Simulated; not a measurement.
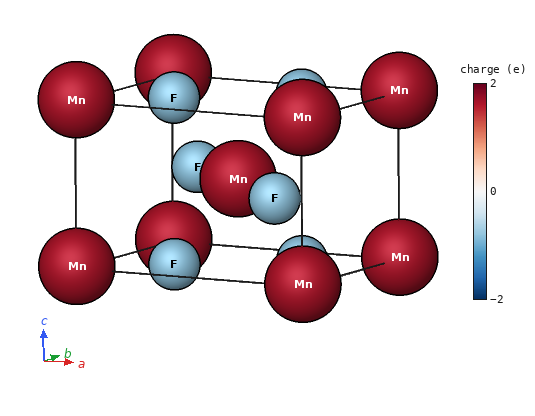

Shown here is a spheres-only view of the crystal, taken slightly off an axis. The simulation cell is outlined; an atom on or near a face, edge or corner is repeated at each equivalent position. The atoms of this MnF2 cell are coloured by their Bader charge.

Computed with DFT, PAW plane waves, PBE+U. Settings: a plane-wave cutoff of 420 eV, the zone sampled with 4×4×5 points, Fermi-Dirac smearing of 0.1 eV, U_eff = 3.88 eV on Mn d, spinor wavefunctions. The state is antiferromagnetic.

Who donates electrons here and who accepts them?

Most positive: Mn; most negative: F. Charges: about Mn +1.6 e; F -0.8 e.

Provenance: a known structure type with the cell strained and the atoms shaken on purpose; not relaxed. It was the input of a calculation with the program.

At this level of theory the cell isn't at rest (compressed, at 7 GPa and force components up to 0.9 eV/Å), so its distances can differ from those at equilibrium, the more so the softer the solid, and its magnetic state may change on relaxation.

Time and hardware: the run behind this (6 atoms in its input) took 3.2 min of wall time on 2 threads (processor not recorded). The program was a development build.
